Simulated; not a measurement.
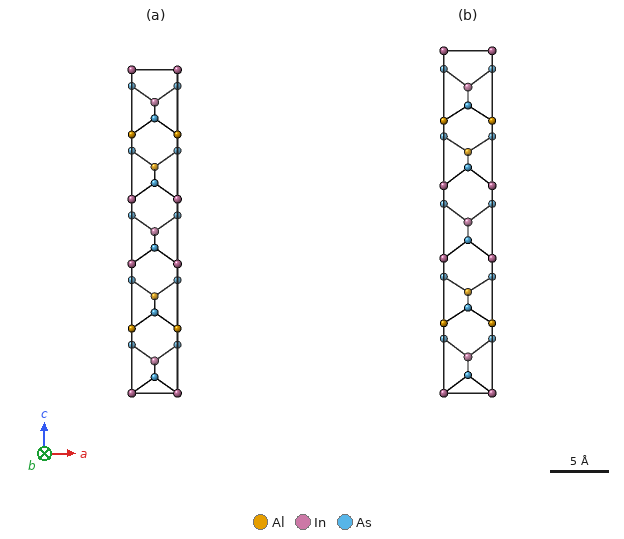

The structure of a crystal of Al2In3As5 (a generated structure, set up in I-4m2) (coarse preliminary run) before (left) and after (right) a relaxation, at one scale.

Style: ball-and-stick. Shown: the conventional cell (2 times the calculation's cell), along the b axis. Lengths and directions refer to the drawn axes.

Computed with DFT PBE, scalar-relativistic, plane waves, PAW.

The input:
```yaml
crystal:
  lattice:
    - [-2.00246916, 2.00246916, 14.15959525]
    - [2.00246916, -2.00246916, 14.15959525]
    - [2.00246916, 2.00246916, -14.15959525]
  atoms:
    - { symbol: Al, position: [0.2, 0.2, 0.0] }
    - { symbol: Al, position: [0.8, 0.8, 0.0] }
    - { symbol: In, position: [0.6, 0.6, 0.0] }
    - { symbol: In, position: [0.4, 0.4, 0.0] }
    - { symbol: In, position: [0.0, 0.0, 0.0] }
    - { symbol: As, position: [0.25, 0.75, 0.5] }
    - { symbol: As, position: [0.85, 0.35, 0.5] }
    - { symbol: As, position: [0.45, 0.95, 0.5] }
    - { symbol: As, position: [0.05, 0.55, 0.5] }
    - { symbol: As, position: [0.65, 0.15, 0.5] }
basis:
  ecutwfc: 420
kpoints:
  mp_grid: { grid: [6, 6, 6] }
hamiltonian:
  xc: pbe
scf:
  occupations: { method: gaussian, width: 0.1 }
  lower_state_search: "off"
output:
  forces: true
  stress: true
  eigenvalues: true
relax:
  adjacent_minimum: "off"
  f_tol: 0.04
  max_steps: 70
  cell: { stress_tol: 0.4 }
```

Run as
```bash
dft run input.yaml --threads 4 --pin off --max-ram 8192MiB --backend cpu --events-out ev --progress --plain --runs-dir out
```

Describe what moved and what it gained.

Answer. The largest moves relative to the cell, 0.29 Å, are those of As7 and As10. As7 goes along −c. By element the largest moves are As 0.29 Å, In 0.18 Å, Al 0.13 Å. The drawn cell changes as follows: a = b 4.005 → 4.237 Å (+5.8 %), c 28.319 → 29.988 Å (+5.9 %); the volume changes by +18.5 %. Among the contacts that change: In3–As10 2.453 → 2.658 Å, In3–As9 2.453 → 2.649 Å, Al1–As6 2.453 → 2.521 Å, Al1–As10 2.453 → 2.509 Å. Bond angles that change, for instance: Al2–As7–Al2 109.5° → 115.2°, As10–Al1–As10 109.5° → 115.2°, Al1–As6–Al1 109.5° → 114.3°. The space group stays I-4m2 (No. 119). The energy falls by 222 meV per atom in 3 accepted moves (4 points after the start). Largest force component: 2 eV/Å at the start, 0.0077 eV/Å at the end. Pressure: 15.30 GPa at the start and 0.11 GPa at the end. The SCF was repeated once at an unchanged geometry on a basis and grid sized afresh for the cell, which shifted the energy by 1.3 meV per atom at most. The run took 2.3 min on 4 threads of AMD EPYC (Zen 3), on a shared host, peak memory 0.99 GiB.
